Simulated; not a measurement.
**Band-structure calculation, with input and output: AlN**

- system: AlN (F-43m, 2 atoms in the cell)
- method: DFT, r2SCAN, PAW with the program's default frozen-core files, scalar-relativistic, no spin polarisation

Its volume is 0.55 times that of the source entry. It belongs to a series of runs on one base structure; here: volume scaled by 0.55, PAW files. Figures and captions count atoms from 1; the log counts them from 0 in places.

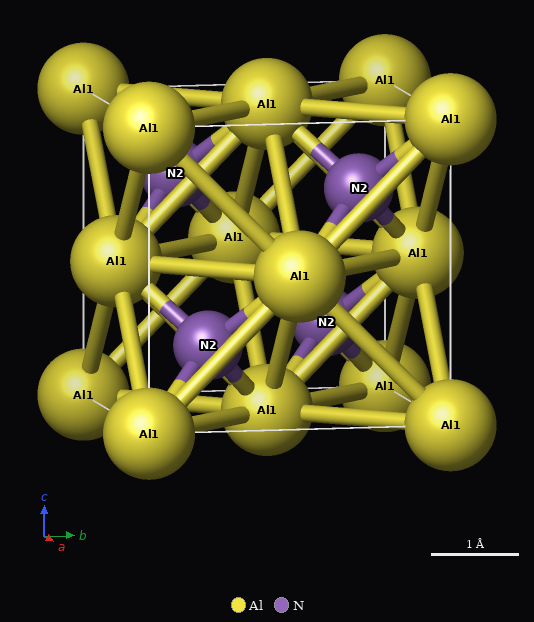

The input geometry (ball-and-stick view of the cell 4 times as large as that of the calculation, set on its symmetry axes, seen slightly off an axis; atoms are numbered from 1 in the order of the input). An atom can appear more than once, as a periodic image. Near neighbours in the periodic cell (some may lie outside the picture): Al has 12 Al at 2.53 Å and 4 N at 1.55 Å; N has 4 Al at 1.55 Å.

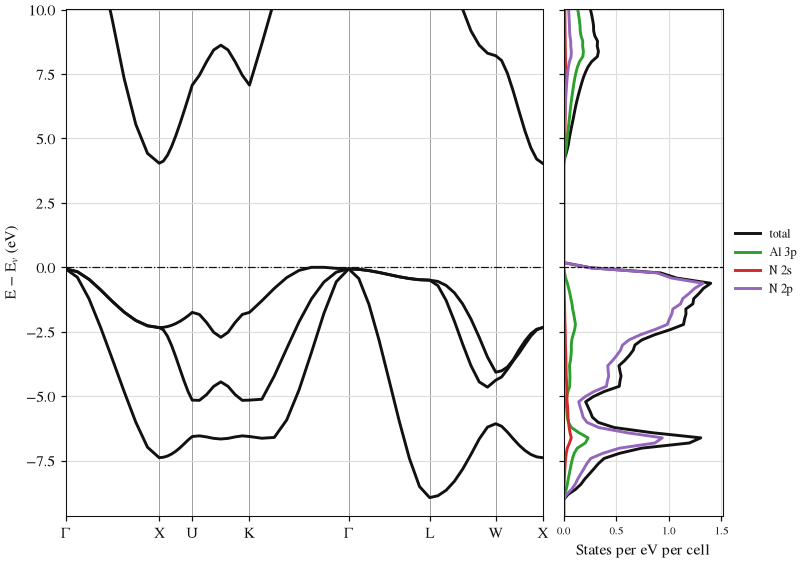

Band structure along Γ–X–U–K–Γ–L–W–X and density of states (projected on Löwdin-orthogonalised atomic shells), with energies from the valence-band top. There is a gap of 4.04 eV on this path, indirect, from between K and Γ to X.

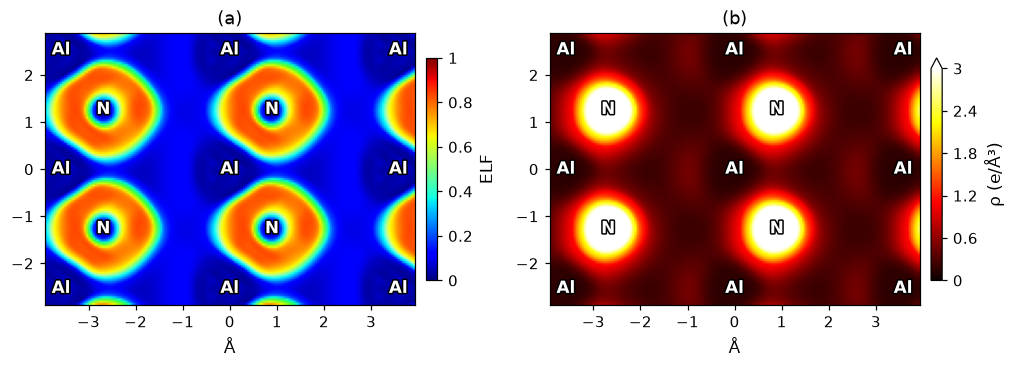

(a) electron localisation function; (b) valence pseudo-density on the (101) plane of the conventional cell. The section cuts through Al and N sites. Al–N (1.55 Å): ρ at the midpoint is about 1.2 e/Å³; the ELF is about 0.85 at the midpoint. Away from the nuclei the density in this plane falls to 0.14 e/Å³ at its lowest. The fields are those of the smooth PAW valence density.

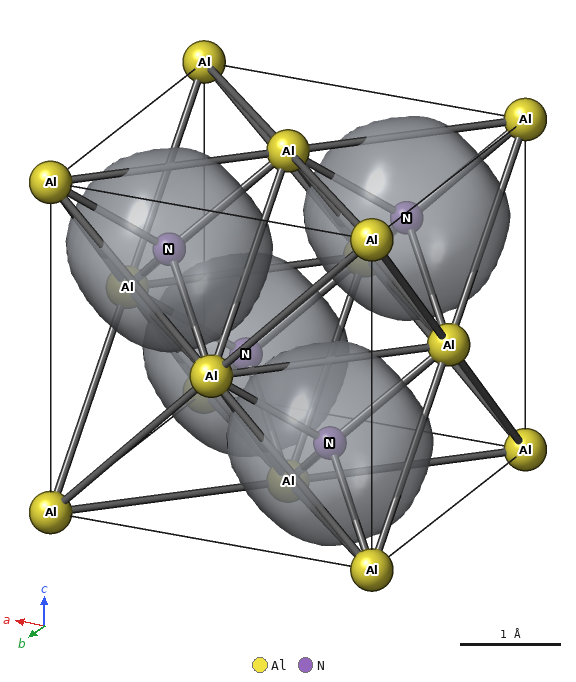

Isosurface of the valence charge density (pseudo) at 0.5 e/Å³ (grey), seen at an oblique angle. Sticks mark near contacts. The outline is the cell set on symmetry axes. At this value the density breaks into separate islands; it holds about 75 % of the electrons treated as valence. On the grid the lowest density along these lines, outside the cores, is 0.92 e/Å³ (Al–N, 1.55 Å) and 0.65 e/Å³ (Al–Al, 2.53 Å).

The input that produced these results follows, with the program's output.

### Input
```yaml
crystal:
  lattice:
    - [0.0, 1.7901195102, 1.7901195102]
    - [1.7901195102, 0.0, 1.7901195102]
    - [1.7901195102, 1.7901195102, 0.0]
  atoms:
    - { symbol: Al, position: [0.0, 0.0, 0.0] }
    - { symbol: "N", position: [0.25, 0.25, 0.25] }
kpoints:
  mp_grid: { grid: [15, 15, 15] }
  band_path:
    path:
      - [0.0, 0.0, 0.0]
      - [-0.5, -0.5, 0.0]
      - [-0.375, -0.375, 0.25]
      - [-0.375, 0.0, 0.375]
      - [0.0, 0.0, 0.0]
      - [0.0, 0.0, 0.5]
      - [-0.5, -0.25, 0.25]
      - [-0.5, -0.5, 0.0]
    npoints: 8
scf:
  occupations: { method: fermi_dirac, width: 0.08 }
hamiltonian:
  xc: r2scan
  pseudopotentials: { kind: paw }
output:
  forces: true
  stress: true
  eigenvalues: true
  populations: true
  dos: { projected: true, de: 0.2, e_range: [-14, 8] }
  write_density: true
  write_potential: true
  elf: true
  volumetric_format: npy
```

Run as:
```bash
dft run input.yaml --threads 1 --pin off --max-ram 2048MiB --backend cpu --events-out ev --progress --plain --runs-dir out
```

### What the program printed
```
Engine: dft, aarch64-unknown-linux-gnu
Pseudopotentials: kind: paw
Pseudopotential: Al, paw, valence charge 3, recommended cutoff 500 eV (meta_gga), Al.paw
Pseudopotential: N, paw, valence charge 5, recommended cutoff 500 eV (meta_gga), N.paw
Functional definition: r2SCAN
  parameter k0 = 0.174
  parameter k1 = 0.065
  parameter a1 = 4.9479
  exchange = r2scan_x(k0 = k0, k1 = k1, a1 = a1)
  correlation = r2scan_c
Crystal: 2 atoms, lattice volume = 11.473 Å³
Basis set: ecut = 500 eV, 283 PW (Γ), exchange–correlation on 80×80×80 points (64 copies of the dense FFT grid, shifted against one another)
Bands: 8, of which v1, the nominal top of the filled ones, is band 4 counted from 1 (3 counted from 0)
Symmetry: 24 space group operations
Space group: F-43m (ITA 216), of the structure as read, at distance tolerance 2.3e-5 Å
k-points: 120 of 3375 (time reversal used)
Non-local potential: Al, projectors of the file, l = 0: 2, l = 1: 2, l = 2: 1
Non-local potential: N, projectors of the file, l = 0: 2, l = 1: 2, l = 2: 1
PAW form: soft (Blöchl's): semilocal exchange-correlation on the pseudo side does not see the compensation charge
PAW frozen core: Al, regenerated for the run's functional (the file was generated under x = pbe(κ = 0.804, μ = 0.2195149727645171), c = pbe(β = 0.06672455060314922))
PAW frozen core: N, regenerated for the run's functional (the file was generated under x = pbe(κ = 0.804, μ = 0.2195149727645171), c = pbe(β = 0.06672455060314922))
PAW one-centre angular grid: Al, 302 points (default); XC on 160 Gauss nodes
PAW one-centre angular grid: N, 302 points (default); XC on 160 Gauss nodes
Initial density: superposition of atomic densities (neutral atoms: chi_scale 0, normalization atom), corrected by the library's trained network
Initial wavefunctions: pseudopotential atomic-orbital guess
Functional: x = r2scan, c = r2scan; τ floored in thin density (d = 2e-4 eV/Å³)
SCF iter   1: F=—  HF=-921.331681 eV  |F-HF|=—  |Δ(HF+E_count)|=         —  Δρ=2.03e-2  dr2=2.59e-2  dr2_τ=6.57e-1  ethr=1.77e-3  ⟨swp⟩=6.5  Hψ=8290  notcnv=0
preconditioner: auto → none  [insulator: Δε(μ)=3.640 eV  Ē_g=23.319 eV  σ=0.080 eV  W_gap=1.00  n_scr=0 (ndim 8)  ℏωp=31.0 eV  f_vac=0.004  D(μ)=0.00/eV (n_scr^D=0)  ε∞_Penn≈2.8]
SCF iter   2: F=—  HF=-921.482060 eV  |F-HF|=—  |Δ(HF+E_count)|=   1.50e-1  Δρ=1.06e-2  dr2=8.35e-3  dr2_τ=1.74e-3  ethr=3.24e-4  ⟨swp⟩=2.4  Hψ=2939  notcnv=0  defer=1
SCF iter   3: F=—  HF=-921.482728 eV  |F-HF|=—  |Δ(HF+E_count)|=   6.68e-4  Δρ=4.39e-3  dr2=9.92e-4  dr2_τ=2.08e-4  ethr=1.04e-4  ⟨swp⟩=3.0  Hψ=1890  notcnv=0
SCF iter   4: F=—  HF=-921.482933 eV  |F-HF|=—  |Δ(HF+E_count)|=   2.05e-4  Δρ=6.53e-4  dr2=3.62e-5  dr2_τ=3.24e-6  ethr=1.24e-5  ⟨swp⟩=2.4  Hψ=1488  notcnv=0
SCF iter   5: F=—  HF=-921.482927 eV  |F-HF|=—  |Δ(HF+E_count)|=   6.03e-6  Δρ=1.30e-4  dr2=8.80e-7  dr2_τ=1.02e-7  ethr=4.52e-7  ⟨swp⟩=2.6  Hψ=1389  notcnv=0
SCF iter   6: F=-921.482928 eV  HF=-921.482928 eV  |F-HF|=2.35e-10  |Δ(HF+E_count)|=   6.95e-7  Δρ=7.04e-6  dr2=4.68e-9  dr2_τ=4.20e-10  ethr=1.25e-9  ⟨swp⟩=11.1  Hψ=7421  notcnv=0
SCF 1 converged in 6 iterations: F = -921.482928 eV  dr2 = 4.68e-9
  greatest PAW one-centre occupation: 0.868 electrons in one spin orbital (limit 2), on the N atom at site 1 (counted from 0), in its partial waves of l = 0
NSCF: frozen V_eff on 57 k-points
SCF converged after 6 iterations
Free energy (F): -921.482928 eV
Harris-Foulkes:  -921.482928 eV  (|F-HF|=2.35e-10)
Internal energy: -921.482928 eV  (E = F + TS)
E sigma→0 (E₀):  -921.482928 eV
Fermi energy:    16.964680 eV
--- Per-component energies (eV) ---
  E_band       = 66.203802
  E_kinetic    = 195.527592
  E_local      = -167.307668  (includes V_loc(G=0)·N_el)
  E_nonlocal   = 65.240429
  E_hartree    = 63.497311
  E_xc         = -107.693221
  E_vxc        = -130.781980  (∫ρ·V_xc dr)
  E_paw        = -608.793479  (= ΣΔE_a)
  E_vpaw       = -30.164294  (= ΣTr[D̂ρ^β])
  E_aug_tail   = 0.000030  (compensation charges beyond the density's cutoff)
  E_vtau       = 6.696011  (kinetic-family band-sum trace: ∫τ·v_τ [+ j·A + Jᵃ·Aᵃ] dr)
  E_ewald      = -361.864250
  E_core_change = -0.089673  (= ΣΔE_core)
  E_smearing   = -0.000000  (= −TS)
  E_closure    = 0.000000  (closes the sum)
  Σ components = -921.482928   (vs F -921.482928, Δ=0.00e0)
--- Forces (eV/Å), atoms counted from 1 ---
  atom   1  Al     0.00000000     0.00000000    -0.00000000
  atom   2  N      0.00000000     0.00000000    -0.00000000
  max |Σ_I F_I| component: 5.62e-16 eV/Å
--- Stress (GPa, compression-positive) ---
      380.196832      -0.000000      -0.000000
        0.000000     380.196832       0.000000
       -0.000000       0.000000     380.196832
  P = ⅓ Tr σ = 380.1968 GPa (3801.968 kbar)
--- Band table (eV; the first three rows and the last of 120) ---
  k-point 0: bands = ["-5.1639", "14.7216", "14.7216", "14.7216", "26.3386", "35.6368", "35.6368", "35.6368"]
  k-point 1: bands = ["-5.0418", "14.2991", "14.7020", "14.7020", "26.6012", "35.3671", "35.6645", "35.6645"]
  k-point 2: bands = ["-4.6806", "13.1807", "14.6470", "14.6470", "27.2179", "34.6719", "35.1998", "35.1998"]
  k-point 119: bands = ["0.6907", "8.6429", "10.1101", "11.1934", "22.9919", "31.4188", "34.2617", "38.7733"]
--- Löwdin populations: 2 sites ---
  site symbol       q [e]
     0     Al      1.5805
     1      N      6.3160
  spilling = 0.012933 (of n_electrons = 8.000000)
```

### File dos.tsv
```
# E-E_F[eV]	g_bin_mean(E)[states/eV]	N(E)
# format = dft-dos/2
# fermi_ev = 16.964680
# fermi_mp_grid = 15 15 15
# fermi_mp_shift = 0 0 0
# g_bin_mean(E): the states in a bin one row spacing wide, centred on E, divided by that spacing. States that the method places at a single energy (under output.dos.method: tetrahedron, those of a tetrahedron whose four corners have one energy) are counted whole in the row whose bin holds that energy (on the edge of two bins, in the lower row). The sum of g_bin_mean over a run of rows, times the row spacing, is the number of states from half a spacing under the first of them to half a spacing over the last (a plain sum, not the trapezoid rule).
-14.000000	0.000000e0	2.000000e0
-13.800000	0.000000e0	2.000000e0
-13.600000	0.000000e0	2.000000e0
-13.400000	0.000000e0	2.000000e0
-13.200000	0.000000e0	2.000000e0
-13.000000	0.000000e0	2.000000e0
-12.800000	0.000000e0	2.000000e0
-12.600000	0.000000e0	2.000000e0
-12.400000	0.000000e0	2.000000e0
-12.200000	0.000000e0	2.000000e0
-12.000000	0.000000e0	2.000000e0
-11.800000	0.000000e0	2.000000e0
-11.600000	0.000000e0	2.000000e0
-11.400000	0.000000e0	2.000000e0
-11.200000	0.000000e0	2.000000e0
-11.000000	4.001799e-2	2.000000e0
-10.800000	1.122398e-1	2.017233e0
-10.600000	1.642497e-1	2.046035e0
-10.400000	2.002649e-1	2.082429e0
-10.200000	2.443914e-1	2.126547e0
-10.000000	2.878268e-1	2.179977e0
-9.800000	3.303575e-1	2.241679e0
-9.600000	3.839367e-1	2.312770e0
-9.400000	5.317608e-1	2.401682e0
-9.200000	7.413466e-1	2.527078e0
-9.000000	1.194690e0	2.707761e0
-8.800000	1.303526e0	2.986934e0
-8.600000	8.404983e-1	3.209981e0
-8.400000	4.803151e-1	3.327535e0
-8.200000	3.287490e-1	3.406382e0
-8.000000	2.732195e-1	3.464639e0
-7.800000	2.539907e-1	3.517380e0
-7.600000	2.313446e-1	3.566053e0
-7.400000	2.087093e-1	3.609225e0
-7.200000	2.815519e-1	3.656443e0
-7.000000	3.865754e-1	3.722229e0
-6.800000	5.286920e-1	3.814230e0
-6.600000	5.353780e-1	3.922876e0
-6.400000	5.455350e-1	4.031903e0
-6.200000	5.347403e-1	4.140106e0
-6.000000	5.258068e-1	4.245223e0
-5.800000	5.796685e-1	4.352815e0
-5.600000	6.242768e-1	4.475545e0
-5.400000	6.609913e-1	4.604453e0
-5.200000	6.770149e-1	4.737541e0
-5.000000	7.432107e-1	4.878508e0
-4.800000	8.639062e-1	5.038046e0
-4.600000	1.013640e0	5.223474e0
-4.400000	1.139495e0	5.444964e0
-4.200000	1.148896e0	5.671899e0
-4.000000	1.162680e0	5.905072e0
-3.800000	1.161356e0	6.135063e0
-3.600000	1.228671e0	6.375438e0
-3.400000	1.236122e0	6.621529e0
-3.200000	1.286256e0	6.872917e0
-3.000000	1.328767e0	7.133612e0
-2.800000	1.398366e0	7.408616e0
-2.600000	1.075919e0	7.665805e0
-2.400000	9.228947e-1	7.855277e0
-2.200000	2.581552e-1	7.999435e0
-2.000000	0.000000e0	8.000000e0
-1.800000	0.000000e0	8.000000e0
-1.600000	0.000000e0	8.000000e0
-1.400000	0.000000e0	8.000000e0
-1.200000	0.000000e0	8.000000e0
-1.000000	0.000000e0	8.000000e0
-0.800000	0.000000e0	8.000000e0
-0.600000	0.000000e0	8.000000e0
-0.400000	0.000000e0	8.000000e0
-0.200000	0.000000e0	8.000000e0
0.000000	0.000000e0	8.000000e0
0.200000	0.000000e0	8.000000e0
0.400000	0.000000e0	8.000000e0
0.600000	0.000000e0	8.000000e0
0.800000	0.000000e0	8.000000e0
1.000000	0.000000e0	8.000000e0
1.200000	0.000000e0	8.000000e0
1.400000	0.000000e0	8.000000e0
1.600000	0.000000e0	8.000000e0
1.800000	0.000000e0	8.000000e0
2.000000	4.882710e-3	8.000061e0
2.200000	2.081598e-2	8.002727e0
2.400000	3.436157e-2	8.008252e0
2.600000	4.524145e-2	8.016369e0
2.800000	5.254373e-2	8.026096e0
3.000000	6.166863e-2	8.037501e0
3.200000	7.124357e-2	8.050782e0
3.400000	8.140558e-2	8.066030e0
3.600000	9.155100e-2	8.083348e0
3.800000	1.008140e-1	8.102595e0
4.000000	1.104722e-1	8.123702e0
4.200000	1.210161e-1	8.146820e0
4.400000	1.330875e-1	8.172194e0
4.600000	1.459096e-1	8.200084e0
4.800000	1.593553e-1	8.230596e0
5.000000	1.734628e-1	8.263853e0
5.200000	1.890275e-1	8.300050e0
5.400000	2.084728e-1	8.339683e0
5.600000	2.317811e-1	8.383609e0
5.800000	2.657177e-1	8.432883e0
6.000000	3.208687e-1	8.491343e0
6.200000	3.305330e-1	8.558077e0
6.400000	3.192249e-1	8.622923e0
6.600000	3.217932e-1	8.687202e0
6.800000	2.960219e-1	8.749105e0
7.000000	2.850223e-1	8.806879e0
7.200000	2.839437e-1	8.863702e0
7.400000	2.763623e-1	8.919980e0
7.600000	2.671194e-1	8.974300e0
7.800000	2.561627e-1	9.026447e0
8.000000	2.520522e-1	9.077284e0
```

### File populations.tsv
```
# site	symbol	l	j	q
# orbitals = lowdin
# n_electrons = 8.000000
# spilling = 0.012933
0	Al	0_3S	-	0.335859
0	Al	1_3P	-	1.244684
1	N	0_2S	-	1.308641
1	N	1_2P	-	5.007354
```

### File rho_z.tsv
```
# z_ang	rho[e/angstrom^3]
# format = dft-planar-average/11
# lattice	0.000000000	1.790119510	1.790119510
# lattice	1.790119510	0.000000000	1.790119510
# lattice	1.790119510	1.790119510	0.000000000
# sites	2
# site	13	0.000000000	0.000000000	0.000000000
# site	7	0.895059755	0.895059755	0.895059755
0.000000	6.549735e-1
0.126581	8.131580e-1
0.253161	9.658759e-1
0.379742	1.085123e0
0.506322	1.154212e0
0.632903	1.172035e0
0.759483	1.143174e0
0.886064	1.069135e0
1.012645	9.533766e-1
1.139225	8.112125e-1
1.265806	6.669864e-1
1.392386	5.399496e-1
1.518967	4.369227e-1
1.645547	3.581690e-1
1.772128	3.047779e-1
1.898708	2.798039e-1
2.025289	2.869568e-1
2.151870	3.289324e-1
2.278450	4.056525e-1
2.405031	5.153899e-1
```

### Summary

```csv
quantity,value
outcome,converged
space group (tolerance 0.01 Å),F-43m (216)
electrons treated,8
free energy,−921.4829 eV
Fermi energy,16.965 eV
gap on the k-point mesh,4.14 eV
pressure,380.20 GPa
largest force (length of the vector),under 0.001 eV/Å
hardware,"1 thread of Arm Neoverse V1, 24 GiB of memory available, shared host"
wall time,6.6 s
peak memory,0.3 GiB
```

### Notes

The cell is under a pressure of 380 GPa at this level, so it is not at its volume of zero pressure.
